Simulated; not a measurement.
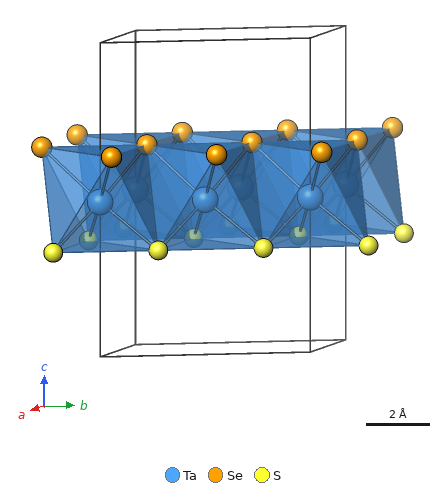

The input geometry (polyhedral view of the 1 × 2 repeat of the cell, with the vacuum cut short, seen slightly off an axis; polyhedra are completed across the faces of the cell). An atom can appear more than once, as a periodic image.

Geometry relaxation, with input and output: TaSeS

TaSeS (3 atoms in the cell), computed with DFT PBE, scalar-relativistic, plane waves, PAW, no spin polarisation.

The structure was made by a generator, so it may or may not be a known phase.

What the program printed:
```
Warning: the atoms were moved onto the symmetric positions of the space group found under crystal.symmetry.tolerance 1.0e-5 (fractional; no operation is sought that the atoms, as they stand in a round, miss by more than twice it, and no atom is moved by as much as it), and the run uses the moved positions. Before a round's move an operation carried an atom to 3.44e-6 Å from where it should land, the largest such distance. Atom 1 (counting from 0) moved farthest, by 1.99e-6 Å; the longest move in fractions of the cell, of whichever atom, is 0.04 of the tolerance, in 1 round. To run the atoms as typed, lower crystal.symmetry.tolerance until the operations that they miss are no longer found, or set crystal.symmetry.detect: false (a key that needs symmetry detection or time reversal refuses this as the deck is read). The positions used, in the order of the run's atom list: position: [0.0, 0.0, 0.282026]; position: [0.6666666666666666, 0.3333333333333333, 0.338933]; position: [0.3333333333333333, 0.6666666666666666, 0.232151]; The lattice was moved too: crystal.lattice keeps the space group found at crystal.symmetry.tolerance 1.0e-5 only nearly: the operation that it misses by the most changes a squared length by the fraction 3.36e-7. The run uses the lattice that is a stretch of the typed one, with no rotation, onto the one that keeps every operation to a double's rounding (on a very oblique basis the stretch itself rounds by more); the deck's lattice vector that moved farthest moved by 2.93e-7 Å. To run the lattice as typed, set crystal.symmetry.tolerance under 1.17e-7, the least fraction by which an operation that the lattice misses changes a squared length (the same key also sets how far an atom may lie from its image, so lowering it can lose operations that the atoms keep only within it), or set crystal.symmetry.detect: false, as for the atoms. crystal.lattice made exact, in Å and degrees: [[3.440158949737243, 2.8867513462285095e-7, 0.0], [-1.7200797248686215, 2.9792648991912785, 0.0], [0.0, 0.0, 29.785165]]. Pasted over the deck's crystal.lattice, beside positions in fractional coordinates, it runs the same cell (given as lengths and angles, that cell in the form's own orientation, a rigid turn of the misfit's size from the one run here, for which a checkpoint.post_process_only pass over this run's state can be refused: where this run relaxes nothing, give such a pass this deck's own crystal.lattice, as typed; behind a relaxation, as crystal.lattice, the state's own cell, identity.cell in its checkpoint.json), and a matrix so pasted ends this notice, except on a very skew basis of the lattice, where the rounding of the pasted numbers themselves can read as a misfit: the cell is then moved again, and that move is told again. The lattice as run is in this notice's lattice.as_run_ang field (Run.prep()["deck_notices"] in Python, the deck_notice line of an events file, deck_notices of dft run --dry-run=json, or deck_notices in record.json in the deck's checkpoint.write directory).
Engine: dft, x86_64-unknown-linux-gnu
Pseudopotentials: kind: paw
Pseudopotential: Ta, paw, valence charge 13, recommended cutoff 420 eV (normal), Ta.paw
Pseudopotential: Se, paw, valence charge 16, recommended cutoff 420 eV (normal), Se.paw
Pseudopotential: S, paw, valence charge 6, recommended cutoff 420 eV (normal), S.paw
Functional definition: PBE
  parameter kappa = 0.804
  parameter beta = 0.06672455060314922
  exchange = pbe_x(kappa = kappa, mu = beta*pi^2/3)
  correlation = pbe_c(beta = beta)
Crystal: 3 atoms, lattice volume = 305.272 Å³
Basis set: ecut = 420 eV, 5943 PW (Γ), exchange–correlation on 48×48×400 points (8 copies of the dense FFT grid, shifted against one another)
Bands: 22, of which v1, the nominal top of the filled ones, is band 18 counted from 1 (17 counted from 0)
Symmetry: 6 space group operations
Space group: P3m1 (ITA 156), of the structure as read, at distance tolerance 6.7e-5 Å
k-points: 37 of 324 (time reversal used)
Non-local potential: Ta, projectors of the file, l = 0: 3, l = 1: 2, l = 2: 2, l = 3: 1
Non-local potential: Se, projectors of the file, l = 0: 2, l = 1: 2, l = 2: 3, l = 3: 1
Non-local potential: S, projectors of the file, l = 0: 2, l = 1: 2, l = 2: 2
PAW form: soft (Blöchl's): semilocal exchange-correlation on the pseudo side does not see the compensation charge
PAW one-centre angular grid: Ta, 590 points (default); XC on 64 Gauss nodes
PAW one-centre angular grid: Se, 590 points (default); XC on 64 Gauss nodes
PAW one-centre angular grid: S, 110 points (default); XC on 64 Gauss nodes
Initial density: superposition of atomic densities (neutral atoms: chi_scale 0, normalization atom), corrected by the library's trained network
Initial wavefunctions: pseudopotential atomic-orbital guess
Functional: x = pbe(κ = 0.804, μ = 0.2195149727645171), c = pbe(β = 0.06672455060314922)
SCF iter   1: F=—  HF=-16306.136394 eV  |F-HF|=—  |Δ(HF+E_count)|=         —  Δρ=1.12e-3  dr2=2.86e-2  ethr=1.77e-3  ⟨swp⟩=11.7  Hψ=5902  notcnv=0
preconditioner: auto → LDOS  [insulator: Δε(μ)=0.122 eV  Ē_g=8.385 eV  σ=0.100 eV  W_gap=0.59  n_scr=18 (ndim 8)  ℏωp=8.8 eV  f_vac=0.767  D(μ)=1.27/eV (n_scr^D=8)  ε∞_Penn≈2.1  β→1.0]
SCF iter   2: F=—  HF=-16306.137056 eV  |F-HF|=—  |Δ(HF+E_count)|=   6.62e-4  Δρ=8.60e-4  dr2=1.41e-2  ethr=8.18e-5  ⟨swp⟩=3.2  Hψ=2026  notcnv=0  defer=4
SCF iter   3: F=—  HF=-16306.135790 eV  |F-HF|=—  |Δ(HF+E_count)|=   1.27e-3  Δρ=1.90e-4  dr2=5.43e-4  ethr=4.03e-5  ⟨swp⟩=2.6  Hψ=1105  notcnv=0  defer=4
SCF iter   4: F=—  HF=-16306.135783 eV  |F-HF|=—  |Δ(HF+E_count)|=   6.38e-6  Δρ=4.51e-5  dr2=8.66e-6  ethr=1.55e-6  ⟨swp⟩=3.4  Hψ=1467  notcnv=0  defer=4
SCF iter   5: F=—  HF=-16306.135637 eV  |F-HF|=—  |Δ(HF+E_count)|=   1.47e-4  Δρ=1.47e-5  dr2=8.92e-7  ethr=2.47e-8  ⟨swp⟩=4.2  Hψ=2023  notcnv=0  defer=3
iter 6 did not close the SCF: its close was put off until two iterations running show no level that it waits for move by more than its bar (scf_convergence_deferred on its scf_iter line)
SCF iter   6: F=-16306.135638 eV  HF=-16306.135638 eV  |F-HF|=4.01e-7  |Δ(HF+E_count)|=   1.39e-6  Δρ=4.29e-6  dr2=4.60e-8  ethr=2.86e-10  ⟨swp⟩=22.5  Hψ=10340  notcnv=0
iter 7 did not close the SCF: its close was put off until two iterations running show no level that it waits for move by more than its bar (scf_convergence_deferred on its scf_iter line)
SCF iter   7: F=-16306.135638 eV  HF=-16306.135638 eV  |F-HF|=7.50e-8  |Δ(HF+E_count)|=   3.48e-7  Δρ=1.16e-6  dr2=2.54e-9  ethr=1.32e-10  ⟨swp⟩=10.6  Hψ=6463  notcnv=0
SCF iter   8: F=-16306.135638 eV  HF=-16306.135638 eV  |F-HF|=3.58e-9  |Δ(HF+E_count)|=   7.23e-8  Δρ=1.84e-7  dr2=1.44e-10  ethr=7.26e-12  ⟨swp⟩=10.2  Hψ=6443  notcnv=0
SCF 1 converged in 8 iterations: F = -16306.135638 eV  dr2 = 1.44e-10
  greatest PAW one-centre occupation: 1.000 electrons in one spin orbital (limit 2), on the Se atom at site 1 (counted from 0), in its partial waves of l = 2
relax step   1: F+E_penalty+E_count = -16306.13563835 eV  Δ(F+E_penalty+E_count) = +0.000e0 eV  max|allowed force component| = 2.535e-4 eV/Å  Δτ_max = 0.0000 Å  P = -0.003 N/m  Ω = 305.272 Å³  fix = [c, alpha, beta]  reactions: c -0.000 N/m  (8 SCF iters, dr2 threshold 1.00e-7 eV, accepted)
Initial density: handed on by an earlier stage of this run
Initial wavefunctions: pseudopotential atomic-orbital guess (no wavefunctions were taken with the density)
iter 1 solved again at ethr=1.21e-7 eV; its pass at ethr=3.10e-3 eV (dr2=4.25e-5 eV) is discarded
SCF iter   1: F=—  HF=-16306.135789 eV  |F-HF|=—  |Δ(HF+E_count)|=         —  Δρ=6.09e-7  dr2=1.60e-9  ethr=1.21e-7  ⟨swp⟩=6.5  Hψ=9631  notcnv=0
eigensolver tolerance schedule: the retry pair's looser diagonalisation over-reported the residual by 26501.82 of it (diagonalisation noise at an unbounded share of the residual, at the tolerance the schedule requests for it); recorded, not acted on — ethr = c·dr2/N_el stays at c = 1.0e-1
preconditioner: auto → LDOS  [insulator: Δε(μ)=0.122 eV  Ē_g=8.383 eV  σ=0.100 eV  W_gap=0.59  n_scr=18 (ndim 8)  ℏωp=8.8 eV  f_vac=0.768  D(μ)=1.26/eV (n_scr^D=8)  ε∞_Penn≈2.1  β→1.0]
SCF iter   2: F=—  HF=-16306.135638 eV  |F-HF|=—  |Δ(HF+E_count)|=   1.51e-4  Δρ=7.51e-7  dr2=3.97e-9  ethr=4.58e-12  ⟨swp⟩=6.4  Hψ=3328  notcnv=0
SCF iter   3: F=—  HF=-16306.135638 eV  |F-HF|=—  |Δ(HF+E_count)|=   1.37e-9  Δρ=3.63e-7  dr2=3.09e-10  ethr=4.58e-12  ⟨swp⟩=2.8  Hψ=1572  notcnv=0
SCF iter   4: F=—  HF=-16306.135638 eV  |F-HF|=—  |Δ(HF+E_count)|=  8.19e-11  Δρ=2.09e-7  dr2=1.76e-10  ethr=1.00e-12  ⟨swp⟩=1.9  Hψ=1148  notcnv=0
SCF iter   5: F=-16306.135638 eV  HF=-16306.135638 eV  |F-HF|=2.04e-10  |Δ(HF+E_count)|=  2.09e-10  Δρ=2.47e-8  dr2=1.10e-12  ethr=1.00e-12  ⟨swp⟩=13.3  Hψ=6688  notcnv=0
SCF 2 converged in 5 iterations: F = -16306.135638 eV  dr2 = 1.10e-12
relax step   2: F+E_penalty+E_count = -16306.13563835 eV  Δ(F+E_penalty+E_count) = -1.219e-10 eV  max|allowed force component| = 2.483e-4 eV/Å  Δτ_max = 0.0000 Å  P = -0.003 N/m  Ω = 305.272 Å³  fix = [c, alpha, beta]  reactions: c -0.000 N/m  stress off target by 2.94e-3 N/m on what of the cell is left free  SCF on the basis re-selected at this cell (its energy is not comparable with the rows above)  (5 SCF iters)
```

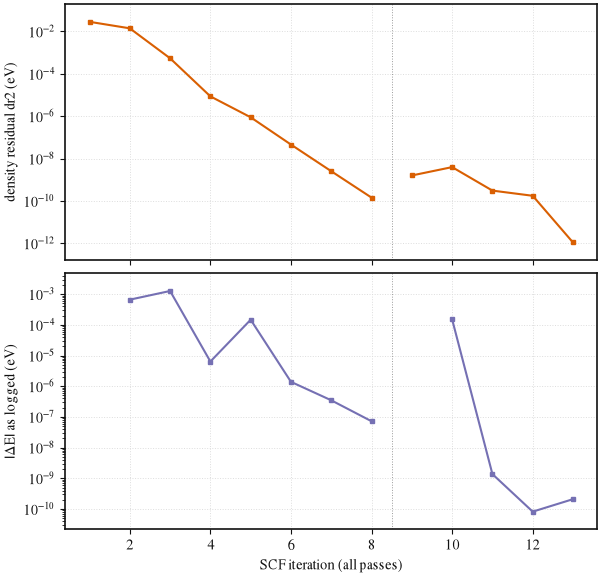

Convergence of the self-consistent field: density residual dr2 and size of the energy change against the SCF iteration. The dotted lines part the SCF passes of the relaxation: geometry steps, rejected trials and re-solves on a re-selected basis. The passes take 8 and 5 iterations.

```
basis re-selected at this cell: Δ(F+E_penalty+E_count) = -1.219e-10 eV, ΔP = -0.000 N/m vs the last step (what re-selecting the basis moved, of the pressure what is left beyond the Pulay correction that the steps carried, after the strain that the cell walked since its last selection, with what the two solves' SCF thresholds leave and, on support functions, any second-order correction that the steps lacked; it is no measure of the basis error at this ecutwfc). This SCF's stress stands 2.94e-3 N/m from its target on what of the cell is left free (relax.cell.stress_2d_tol is 2.00e-2 N/m) and its largest allowed force component is 2.48e-4 eV/Å (relax.f_tol is 1.00e-2 eV/Å): within both
WARN: The output density's exchange-correlation potential varies sharply where the density is thin. Do not read a vacuum level from v_tot or v_xc, or from such a field of the output density. On a cell that repeats whose density bears no net charge and no dipole along the vacuum's axis use v_es (v_loc + v_h of the components); under efield.dipole_correction with no amplitude use v_es + v_field, which holds any external_charges[].barrier, or the levels of the report's work_function block, which leave it out; under a non-zero efield.amplitude the vacuum is tilted and has no level; on a cell that repeats and bears such a dipole with no correction it is tilted too, and efield.dipole_correction with no amplitude gives each side of its ramp a level where efield: is served; in a cell that repeats whose density bears a net charge (total_charge, or a fill off its count) it is curved and has none; of a slab under crystal.periodic whose density bears no net charge use v_es, which has a level on each side, short of where the two are joined; of another it falls or rises all the way out and has none; of a slab beside external_charges read slab_vacuum_level instead, which it has where they leave it neutral. The grid or the basis barely resolves most such structure, and the values can differ between equally converged runs; as a rule a tighter scf.convergence.dr2_threshold does not remove it. Where the density itself ripples (under the LDA too) a higher basis.ecutwfc lessens it. The files hold the spikes' plane waves up to the density's cutoff. Files: v_tot_of_output_density and the like, and their columns of v_z.tsv (output.write_potential); v_xc_of_output_density and the like, and their columns of v_comp_z.tsv (output.write_potential_components). Measured: with its Gaussian average of σ = 0.25 Å subtracted twice, the exchange-correlation potential is over 0.1 eV at 2 of the grid points where the equally averaged density (valence and model cores) is under 1e-3 e/Å³, and 0.148 eV at the most among them, at an averaged density of 5.1e-10 e/Å³. See output.write_potential in the manual, Limitations
SCF converged after 5 iterations
Free energy (F): -16306.135638 eV
Harris-Foulkes:  -16306.135638 eV  (|F-HF|=2.04e-10)
Internal energy: -16306.129336 eV  (E = F + TS)
E sigma→0 (E₀):  -16306.132487 eV
Entropy (-TS):   -0.006302 eV (-2.101 meV/atom)
Fermi energy:    -4.830615 eV
--- Per-component energies (eV) ---
  E_band       = -1096.353008
  E_kinetic    = 590.409279
  E_local      = -67700.792623  (includes V_loc(G=0)·N_el)
  E_nonlocal   = -553.356038
  E_hartree    = 33427.856755
  E_xc         = -419.790691
  E_vxc        = -389.631925  (∫ρ·V_xc dr)
  E_paw        = -10907.943177  (= ΣΔE_a)
  E_vpaw       = 101.305268  (= ΣTr[D̂ρ^β])
  E_aug_tail   = -0.000423  (compensation charges beyond the density's cutoff)
  E_ewald      = 29257.487583
  E_smearing   = -0.006302  (= −TS)
  E_closure    = 0.000000  (closes the sum)
  Σ components = -16306.135638   (vs F -16306.135638, Δ=0.00e0)
--- Forces (eV/Å), atoms counted from 1 ---
  atom   1  Ta     0.00000000    -0.00000000     0.00024177
  atom   2  Se     0.00000000     0.00000000     0.00000737
  atom   3  S      0.00000000    -0.00000000    -0.00024784
  max |Σ_I F_I| component: 1.30e-6 eV/Å
--- 2D stress c σ (N/m, compression-positive) ---
       -0.002944       0.000000       0.000000
        0.000000      -0.002944       0.000000
        0.000000       0.000000       0.000000
  P = ½ c Tr σ = -0.0029 N/m
--- Band table (eV; the first three rows and the last of 37) ---
  k-point 0: bands = ["-73.7141", "-52.6473", "-52.6473", "-52.6332", "-52.6332", "-52.6247", "-40.1569", "-40.1569", "-40.1513", "-19.4806", "-18.2072", "-10.9023", "-8.4460", "-8.4460", "-7.4245", "-5.2017", "-5.2017", "-4.7160", "-4.7160", "-4.5011", "-0.9249", "-0.9091"]
  k-point 1: bands = ["-73.7139", "-52.6473", "-52.6472", "-52.6332", "-52.6332", "-52.6247", "-40.1635", "-40.1585", "-40.1500", "-19.4386", "-18.1982", "-10.8503", "-8.6188", "-8.4264", "-7.2818", "-5.7027", "-5.4773", "-4.6544", "-4.4331", "-4.2869", "-1.1384", "-0.9311"]
  k-point 2: bands = ["-73.7131", "-52.6473", "-52.6470", "-52.6333", "-52.6332", "-52.6246", "-40.1825", "-40.1628", "-40.1463", "-19.3153", "-18.1718", "-10.6984", "-8.9572", "-8.3754", "-7.0586", "-6.5112", "-5.8659", "-4.7500", "-4.0251", "-3.9614", "-1.5095", "-0.9725"]
  k-point 36: bands = ["-73.7045", "-52.6461", "-52.6458", "-52.6339", "-52.6335", "-52.6234", "-40.3078", "-40.3041", "-40.1029", "-17.6787", "-17.6419", "-10.1386", "-9.9784", "-9.7845", "-8.3475", "-8.2720", "-8.2453", "-3.5379", "-3.3689", "-3.3313", "-0.7758", "-0.6201"]
--- Relaxed structure (1 steps of the walk, 1 accepted, 1 SCFs on fresh bases) ---
  F+E_penalty+E_count = -16306.13563835 eV   max|allowed force component| = 2.483e-4 eV/Å   (the final SCF, on the basis selected at the relaxed cell)
  cell:  # Å, volume = 305.2725 Å³
    - [3.440158949737243, 2.8867513462285095e-7, 0.0]
    - [-1.7200797248686215, 2.9792648991912785, 0.0]
    - [0.0, 0.0, 29.785165]
  atoms:
    - { symbol: Ta, position: [0.0, 0.0, 0.28202599999999994] }
    - { symbol: Se, position: [0.6666666666666665, 0.33333333333333326, 0.33893299999999993] }
    - { symbol: S, position: [0.33333333333333326, 0.6666666666666665, 0.23215099999999997] }
```

Trajectory as extended XYZ (Å, eV, eV/Å), 2 frames, from step=1 to step=2:
```
3
Lattice="3.4402 0.0000 0.0000 -1.7201 2.9793 0.0000 0.0000 0.0000 29.7852" Properties=species:S:1:pos:R:3:forces:R:3 step=1 energy=-16306.13564
Ta    0.0000    0.0000    8.4002    0.0000   0.0000   0.0002
Se    1.7201    0.9931   10.0952    0.0000   0.0000   0.0000
S     0.0000    1.9862    6.9147    0.0000   0.0000  -0.0003
3
Lattice="3.4402 0.0000 0.0000 -1.7201 2.9793 0.0000 0.0000 0.0000 29.7852" Properties=species:S:1:pos:R:3:forces:R:3 step=2 energy=-16306.13564
Ta    0.0000    0.0000    8.4002    0.0000   0.0000   0.0002
Se    1.7201    0.9931   10.0952    0.0000   0.0000   0.0000
S     0.0000    1.9862    6.9147    0.0000   0.0000  -0.0002
```

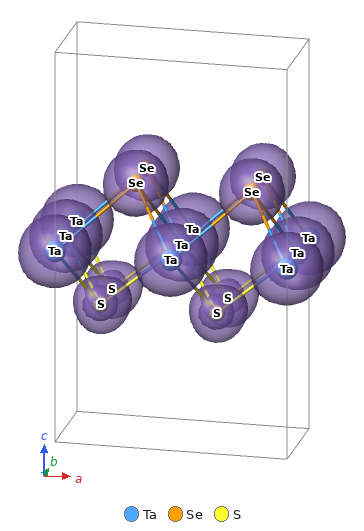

Isosurface of the valence charge density (pseudo) at 1 e/Å³ (purple), seen at an oblique angle. Sticks mark near contacts. At this value the density breaks into separate islands; it holds about 60 % of the electrons treated as valence (semicore included). It is pinched off along the Ta–S (2.48 Å) and Ta–Se (2.61 Å) contacts. On the grid the lowest density along these lines, outside the cores, is 0.51 e/Å³ (Ta–S, 2.48 Å) and 0.45 e/Å³ (Ta–Se, 2.61 Å). Core electrons are frozen (PAW), so the fields are smoothed inside the atomic spheres.

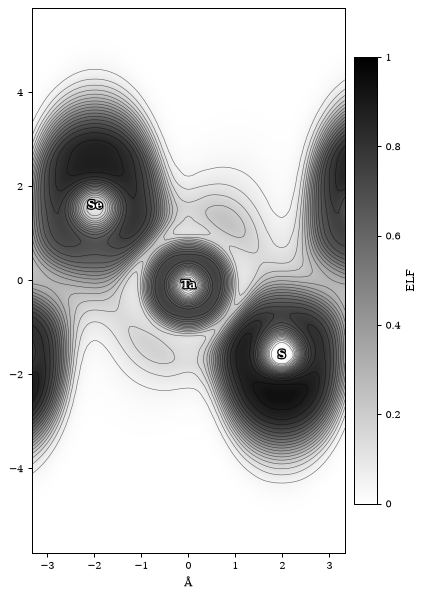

Electron localisation function on the (110) plane of the calculation cell, a cut from vacuum to vacuum. Ta–S (2.48 Å): the ELF is about 0.40 at the midpoint; a polar contact without a shared pair, in a metal. Ta–Se (2.61 Å): the ELF is about 0.45 at the midpoint (a polar contact without a shared pair, in a metal). The strong features right at Ta lie inside the PAW spheres (semicore, d or f shells) and say nothing about bonding.

The run was set up as follows.

Input file:
```yaml
crystal:
  lattice:
    - [3.440159, 0.0, 0.0]
    - [-1.72008, 2.979265, 0.0]
    - [0.0, 0.0, 29.785165]
  atoms:
    - { symbol: Ta, position: [0.0, 0.0, 0.282026] }
    - { symbol: Se, position: [0.666667, 0.333333, 0.338933] }
    - { symbol: S, position: [0.333333, 0.666667, 0.232151] }
  periodic: [true, true, false]
basis:
  ecutwfc: 420
kpoints:
  mp_grid: { grid: [18, 18, 1] }
hamiltonian:
  xc: pbe
scf:
  occupations: { method: gaussian, width: 0.1 }
output:
  forces: true
  stress: true
  eigenvalues: true
  write_density: true
  write_potential: true
  elf: true
  volumetric_format: npy
relax:
  adjacent_minimum: "off"
  f_tol: 0.01
  max_steps: 80
  cell: { stress_2d_tol: 0.02 }
```

Run as:
```bash
dft run input.yaml --threads 1 --pin off --max-ram 3072MiB --backend cpu --events-out ev --progress --plain --runs-dir out
```

Key numbers:

| quantity | value |
| --- | --- |
| outcome | converged |
| electrons treated | 35 |
| free energy | −16306.1356 eV |
| Fermi energy | −4.831 eV |
| gap on the k-point mesh | none (metallic) |
| final volume | 305.27 Å³ |
| largest force (length of the vector) at the end | under 0.001 eV/Å |
| hardware | 1 thread of Intel Xeon @ 2.50GHz (Skylake/Cascade Lake), 128 GiB of memory available, shared host |
| wall time | 98 s |
| peak memory | 0.66 GiB |

Warnings of the run: the structure was made exactly symmetric; the exchange-correlation potential is rough where the density is thin. Spin–orbit coupling is left out, which matters for Ta. The cell holds an odd number of electrons but the run has no spin polarisation, so a band is left half filled.
